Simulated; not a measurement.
## Run report: C$_{4}$H, geometry relaxation (part 3 of 3)

The same run, continued: C$_{4}$H (10 atoms in the cell); DFT PBE, scalar-relativistic, plane waves, PAW, spin-polarised; cutoff 420 eV, 1×1×36 k-mesh, Gaussian smearing of 0.05 eV, collinear spins. It belongs to a series of runs on one base structure; here: zigzag ribbon, 4 formula units a period, edges capped with H, edge spins opposed.

Geometry of the input (Å; fractional positions):
```
18.3000  0.0000  0.0000
0.0000  9.3000  0.0000
0.0000  0.0000  2.4665
C  0.3444  0.5000  0.0000
C  0.4611  0.5000  0.5000
C  0.5778  0.5000  0.0000
C  0.6945  0.5000  0.5000
C  0.3055  0.5000  0.5000
C  0.4222  0.5000  0.0000
C  0.5389  0.5000  0.5000
C  0.6556  0.5000  0.0000
H  0.7541  0.5000  0.5000
H  0.2459  0.5000  0.5000
```

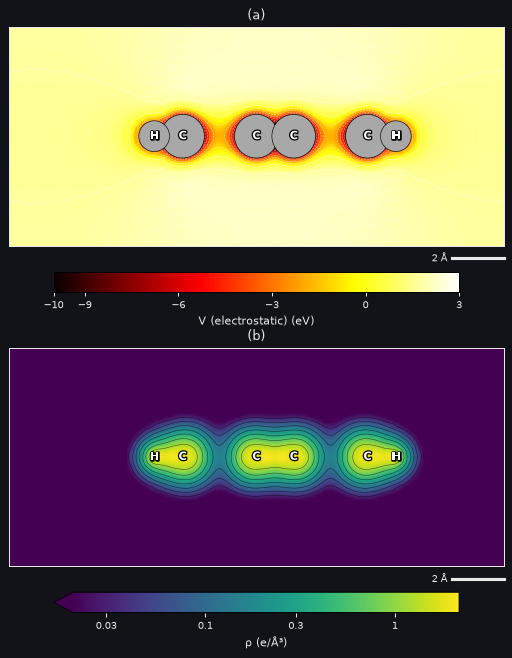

*(a) electrostatic potential (local pseudopotential plus Hartree) felt by an electron; (b) valence pseudo-density on the (001) plane of the calculation cell, a cut from vacuum to vacuum. Grey discs, where drawn, cover atomic cores.*

Atoms in the plane: C and H. C–H (1.09 Å): the density is about 2 e/Å³ at the midpoint. C–C (1.44 Å): the density is about 2 e/Å³ at the midpoint. The density dies away to nearly zero in the vacuum. The fields are those of the smooth PAW valence density.

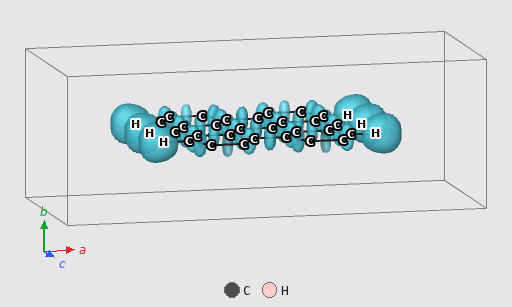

*Isosurface of the electron localisation function at 0.85 (cyan), seen from the side, at a tilt. Core shells and regions of very low density are left out. Sticks mark near contacts.*

The ELF exceeds this value in eleven regions between bonded C–C atoms (shared pairs) and two regions around hydrogen nuclei, counted in one cell of 10 atoms.  Values along some short contacts: C–H (1.09 Å): the ELF climbs to about 1 towards the hydrogen, as it does in any bond to H (a covalent bond by its length). C–C (1.41 Å): the ELF peaks at about 0.95 between the atoms (localised, shared-pair bonding).

Cost: the PBE cell relaxation behind this (10 atoms in its input) took 78 s on 4 threads of Intel Xeon 6975P-C (Granite Rapids), with a peak memory of 1 GiB. Launch command: `dft run input.yaml --threads 4 --pin off --max-ram 11264MiB --backend cpu --events-out ev --progress --plain --runs-dir out`. The host was shared with other jobs. The program was a development build.
